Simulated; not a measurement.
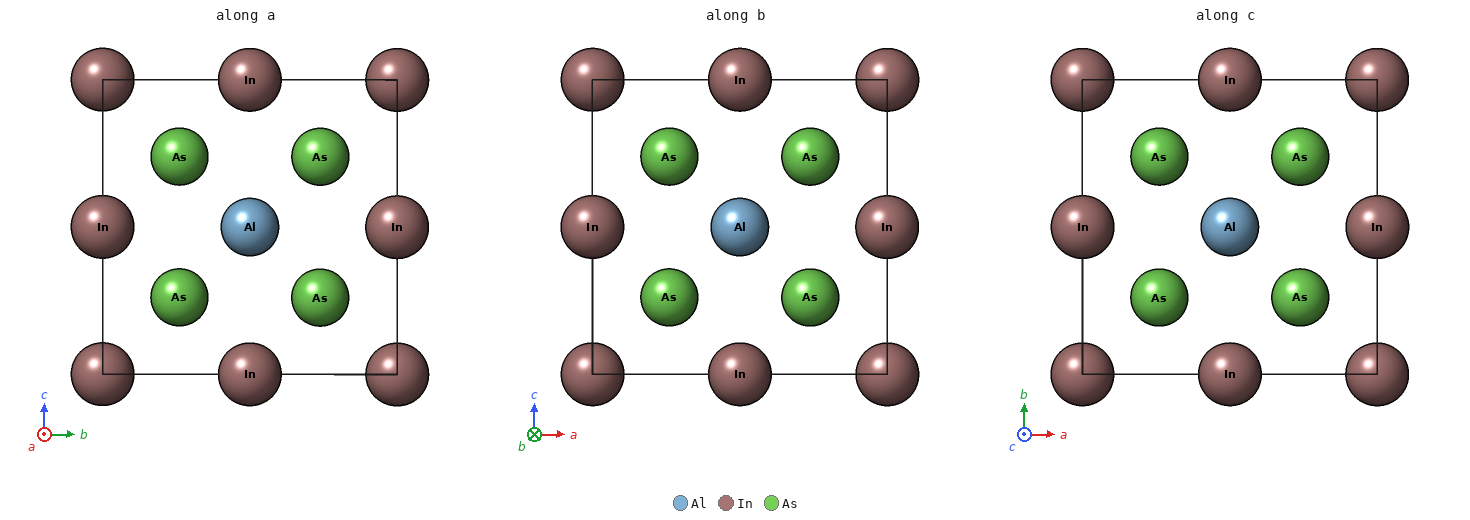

The structure above is drawn in spheres-only style and viewed along the a axis, along the b axis and along the c axis. One unit cell is framed, with atoms on its boundary repeated.

Lattice parameters: a = 6.0673 Å, b = 6.0634 Å, c = 6.0630 Å, α = 90.068°, β = 90.019°, γ = 90.002°.

**Express the structure as a CIF in P1 with every atom of the cell, with free fractional coordinates to two decimals.**

```cif
data_structure
_symmetry_space_group_name_H-M 'P 1'
_symmetry_Int_Tables_number 1
_cell_length_a 6.0673
_cell_length_b 6.0634
_cell_length_c 6.0630
_cell_angle_alpha 90.068
_cell_angle_beta 90.019
_cell_angle_gamma 90.002
_cell_volume 223.05
loop_
_atom_site_label
_atom_site_type_symbol
_atom_site_fract_x
_atom_site_fract_y
_atom_site_fract_z
_atom_site_occupancy
Al1 Al 0.50 0.50 0.50 1
In1 In 0.00 0.00 0.50 1
In2 In 0.00 0.50 0.00 1
In3 In 0.50 0.00 0.00 1
As1 As 0.26 0.26 0.26 1
As2 As 0.26 0.74 0.74 1
As3 As 0.74 0.26 0.74 1
As4 As 0.74 0.74 0.26 1
```

Its origin is a structure type filled with these elements by a generator (whether the compound takes this form wasn't checked). The geometry was optimised with DFT PBE, scalar-relativistic, plane waves, PAW.

Time and hardware: the PBE cell relaxation behind this (8 atoms in its input) took 3.2 min (wall time) on one thread of Intel Xeon at 2.7 GHz, with a peak memory of 0.7 GiB. The command was `dft run input.yaml --threads 1 --pin off --max-ram 2560MiB --backend cpu --events-out ev --progress --plain --runs-dir out`. The host was shared, and the program was a development build.
